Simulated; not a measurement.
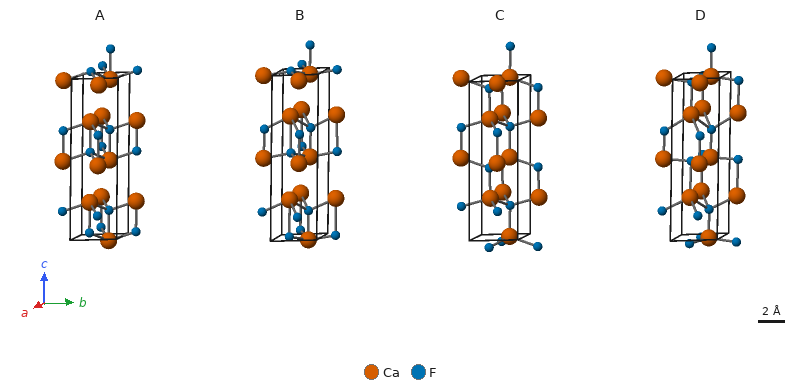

4 geometries from one relaxation of solid CaF (built on the wurtzite_186 type) (coarse preliminary run), in shuffled order. A ball-and-stick model of the cell of the calculation, seen slightly off an axis.

The calculation used DFT PBE, scalar-relativistic, plane waves, PAW. Set-up: plane-wave cutoff 420 eV; k-point mesh 6 × 6 × 2; occupations gaussian; smearing width 0.1 eV; no spin polarisation; cell and atoms relaxed; force threshold 0.015 eV/Å; at most 120 steps.

> Order the frames from highest to lowest energy.

C, D, B, A. They are steps 0, 5, 8, 15, at +2.093 eV per cell of the calculation, +1.308 eV per cell of the calculation, +0.314 eV per cell of the calculation relative to the last. Over 13 accepted moves (15 points after the start) the energy falls by 2.093 eV per cell of the calculation. The largest force component goes from 0.11 to 0.0016 eV/Å. Pressure: −0.97 GPa at the start and −0.03 GPa at the end. The SCF was repeated twice at an unchanged geometry on a basis and grid sized afresh for the cell, which shifted the energy by 10.6 meV per cell of the calculation at most. The largest move relative to the cell is that of an F atom, 1.17 Å along +c. By element the largest moves are F 1.17 Å, Ca 0.40 Å. Cell: a 4.073 → 3.852 Å (−5.4 %), b 4.041 → 3.851 Å (−4.7 %), c 12.748 → 12.932 Å (+1.4 %), α 90.7° → 90.0°, β 90.3° → 90.0°, γ 120.8° → 120.0°. Volume −7.8 %. Near-neighbour distances that change, for instance: Ca–F 2.444 → 4.020 Å, Ca–F 3.953 → 2.446 Å, Ca–F 3.908 → 2.446 Å, Ca–F 2.565 → 2.369 Å. New near contacts form: Ca–F (3.91 → 2.45 Å), Ca–F (3.95 → 2.45 Å). Near contacts open: Ca–F (2.44 → 4.02 Å), Ca–F (2.45 → 4.02 Å). Among the angles between lasting bonds that change: F–Ca–F 107.8° → 69.8°, F–Ca–F 106.9° → 69.8°, F–Ca–F 105.7° → 69.8°. The space group (tolerance 0.01 Å) goes from P1 (No. 1) to P-3m1 (No. 164).

Time and hardware: a run of the PBE cell relaxation behind this (8 atoms in its input) took 6.2 min on one thread of Intel Xeon Platinum 8488C (Sapphire Rapids), with a peak memory of 0.55 GiB. Launch command: `dft run input.yaml --threads 1 --pin off --max-ram 2560MiB --backend cpu --events-out ev --progress --plain --runs-dir out`. The host was shared, so the time is rough. The program was a development build.
